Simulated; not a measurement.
# A series of single points on PtS

System: PtS (2 atoms in the cell).
Method: Kohn-Sham DFT of a periodic cell, PBE, built-in PAW, no spin polarisation.

The 7 runs differ only in the geometry, by an even scaling of the cell at fixed fractional positions. The structure was built on a prototype by a generator; it need not be a known phase.

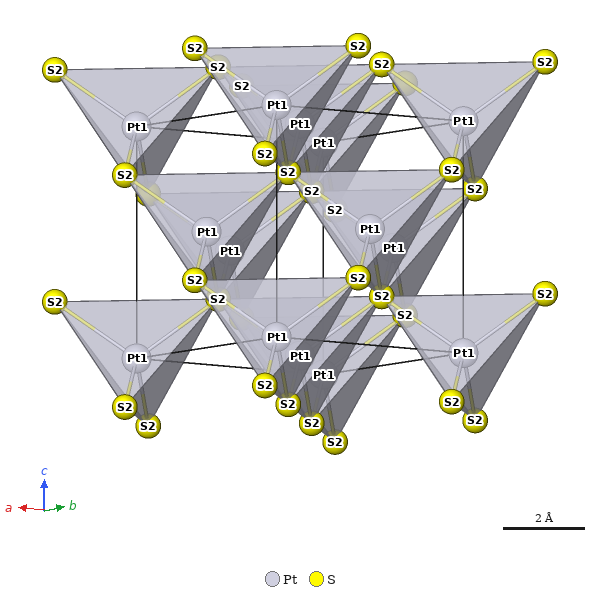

Figure 1. The structure of run 4 (polyhedral view of the cell 4 times as large as that of the calculation, set on its symmetry axes, seen at an oblique angle; polyhedra are completed across the faces of the cell; atoms are numbered from 1 in the order of the input).

## Input of run 4
```yaml
crystal:
  lattice:
    - [0.0, 2.89540833, 2.89540833]
    - [2.89540833, 0.0, 2.89540833]
    - [2.89540833, 2.89540833, 0.0]
  atoms:
    - { symbol: Pt, position: [0.0, 0.0, 0.0] }
    - { symbol: S, position: [0.25, 0.25, 0.25] }
hamiltonian:
  xc: pbe
  pseudopotentials: { kind: paw }
kpoints:
  mp_grid: { grid: [8, 8, 8] }
scf:
  occupations: { method: fermi_dirac, width: 0.05 }
output:
  forces: true
  stress: true
  eigenvalues: true
```

Command:
```bash
dft run input.yaml --threads 2 --pin off --max-ram 5632MiB --backend cpu --events-out ev --progress --plain --runs-dir out
```

Run 5 differs from it as follows:
```diff
-    - [0.0, 2.89540833, 2.89540833]
-    - [2.89540833, 0.0, 2.89540833]
-    - [2.89540833, 2.89540833, 0.0]
+    - [0.0, 2.9145837784, 2.9145837784]
+    - [2.9145837784, 0.0, 2.9145837784]
+    - [2.9145837784, 2.9145837784, 0.0]
```

## Results, with one run withheld

| run | volume per atom (Å³) | free energy per atom, from the lowest run given (meV) | pressure (GPa) |
| --- | --- | --- | --- |
| 1 | 22.817 | 0.00 | −11.04 |
| 2 | 23.302 | 35.01 | −12.04 |
| 3 | 23.788 | 72.82 | −12.89 |
| 4 | 24.273 | 112.99 | −13.61 |
| 5 | 24.759 | ? | ? |
| 6 | 25.244 | 198.95 | −14.69 |
| 7 | 25.730 | 244.09 | −15.09 |

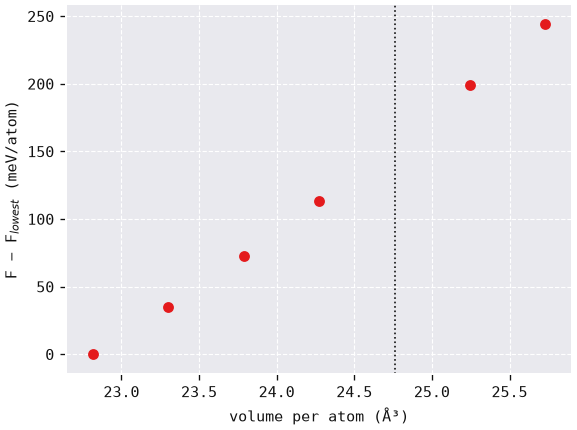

Figure 2. Free energy per atom of the runs given; the dotted line marks run 5.

What should run 5 give?

A cubic polynomial in V^(−2/3) (the Birch–Murnaghan form), fitted to the 6 runs given, misses them by at most 0.03 meV per atom. With x = V^(−2/3) − 0.11967 Å⁻², it reads F = 103.1 − 25413 x + 6.6532e+05 x² + 4.4012e+06 x³ (meV per atom). At run 5 it gives 155.20 meV per atom, and the run itself gives 155.15. The slope of the fit gives a pressure −dF/dV of −14.20 GPa there, and the run prints −14.20 GPa. The fit has no minimum inside this range.

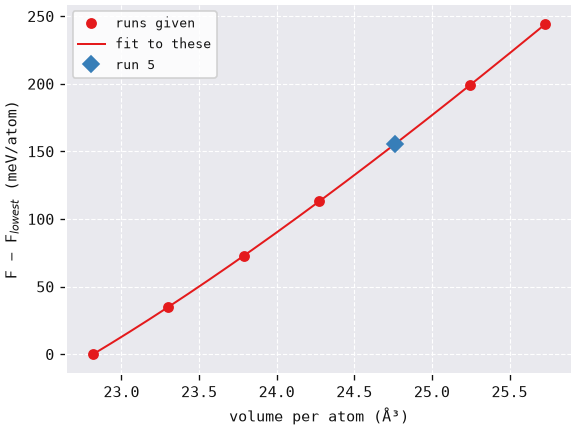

Figure 3. The fit and the withheld run.

## Output, shortened to warnings, some set-up lines, iterations and results (run 5)
```
Basis set: ecut = 420 eV, 941 PW (Γ), exchange–correlation on 60×60×60 points (8 copies of the dense FFT grid, shifted against one another)
Symmetry: 24 space group operations
k-points: 29 of 512 (time reversal used)
Initial density: superposition of atomic densities (neutral atoms: chi_scale 0, normalization atom), corrected by the library's trained network
[...]
SCF iter   1: F=—  HF=-13424.488006 eV  |F-HF|=—  |Δ(HF+E_count)|=         —  Δρ=2.72e-3  dr2=4.57e-3  ethr=1.77e-3  ⟨swp⟩=5.3  Hψ=2377  notcnv=0
SCF iter   2: F=—  HF=-13424.488881 eV  |F-HF|=—  |Δ(HF+E_count)|=   8.75e-4  Δρ=1.03e-3  dr2=1.09e-3  ethr=1.90e-5  ⟨swp⟩=2.1  Hψ=1007  notcnv=0
SCF iter   3: F=—  HF=-13424.488725 eV  |F-HF|=—  |Δ(HF+E_count)|=   1.56e-4  Δρ=3.14e-4  dr2=7.28e-5  ethr=4.54e-6  ⟨swp⟩=1.6  Hψ=588  notcnv=0  defer=1
SCF iter   4: F=—  HF=-13424.488705 eV  |F-HF|=—  |Δ(HF+E_count)|=   2.05e-5  Δρ=4.54e-5  dr2=1.40e-6  ethr=3.03e-7  ⟨swp⟩=2.0  Hψ=661  notcnv=0  defer=1
SCF iter   5: F=-13424.488705 eV  HF=-13424.488705 eV  |F-HF|=1.55e-8  |Δ(HF+E_count)|=   6.88e-7  Δρ=1.01e-5  dr2=6.43e-8  ethr=5.85e-9  ⟨swp⟩=2.0  Hψ=668  notcnv=0  defer=1
SCF iter   6: F=-13424.488705 eV  HF=-13424.488705 eV  |F-HF|=3.92e-9  |Δ(HF+E_count)|=   1.87e-8  Δρ=4.09e-6  dr2=6.08e-9  ethr=2.68e-10  ⟨swp⟩=2.4  Hψ=1685  notcnv=0
SCF 1 converged in 6 iterations: F = -13424.488705 eV  dr2 = 6.08e-9
SCF converged after 6 iterations
Free energy (F): -13424.488705 eV
Harris-Foulkes:  -13424.488705 eV  (|F-HF|=3.92e-9)
Internal energy: -13424.465398 eV  (E = F + TS)
E sigma→0 (E₀):  -13424.477052 eV
Entropy (-TS):   -0.023308 eV (-11.654 meV/atom)
Fermi energy:    8.035821 eV
--- Per-component energies (eV) ---
  E_band       = -381.836290
  E_kinetic    = 736.814161
  E_local      = -2788.778690  (includes V_loc(G=0)·N_el)
  E_nonlocal   = 229.812221
  E_hartree    = 1059.020158
  E_xc         = -354.234358
  E_vxc        = -383.970344  (∫ρ·V_xc dr)
  E_paw        = -10054.494433  (= ΣΔE_a)
  E_vpaw       = -293.749917  (= ΣTr[D̂ρ^β])
  E_aug_tail   = 0.000209  (compensation charges beyond the density's cutoff)
  E_ewald      = -2252.604665
  E_smearing   = -0.023308  (= −TS)
  E_closure    = 0.000000  (closes the sum)
  Σ components = -13424.488705   (vs F -13424.488705, Δ=0.00e0)
--- Forces (eV/Å), atoms counted from 1 ---
  atom   1  Pt    -0.00000000    -0.00000000     0.00000000
  atom   2  S     -0.00000000    -0.00000000     0.00000000
  max |Σ_I F_I| component: 3.89e-16 eV/Å
--- Stress (GPa, compression-positive) ---
      -14.200283       0.000000       0.000000
       -0.000000     -14.200283      -0.000000
        0.000000      -0.000000     -14.200283
  P = ⅓ Tr σ = -14.2003 GPa (-142.003 kbar)
```

Notes: Spin–orbit coupling is left out, which matters for Pt.
